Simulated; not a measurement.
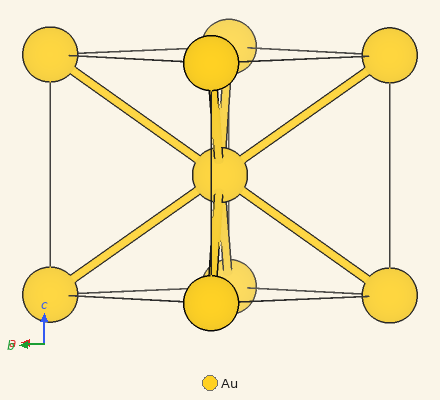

Au (Im-3m, No. 229): the geometry relaxed with DFT, LDA (PW92), plane waves (420 eV) with PAW, scalar-relativistic; the starting structure was generated, so it need not be a known form of this composition.

Space group Im-3m (No. 229). a = 3.213 Å, b = 3.213 Å, c = 3.213 Å, α = 90.00°, β = 90.00°, γ = 90.00°
```tsv
atom	site	symmetry	x	y	z
Au	2a	m-3m	0.0000	0.0000	0.0000
```

What will a HAADF-like image along [111] show? The image is simulated as a sum over atoms of Z^1.8, blurred by a 1.30 Å probe (no channelling). The probe carries 25 % of its weight in a tail 2.5 times as wide. Shot noise was added.

The columns repeat on a hexagonal net with a repeat of 2.62 Å (plane group p6mm). All columns are alike (Au). The shortest distance between visible columns is 2.62 Å in projection. Along the beam the structure repeats every 2.78 Å (by the cell; the image doesn't show it).

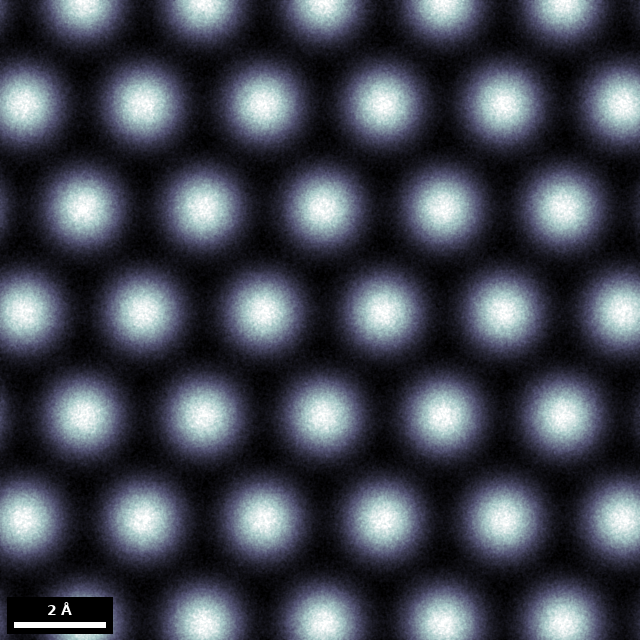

The simulated image.

The run behind this needed 2.9 s on 2 threads (processor not recorded). The program was a development build.
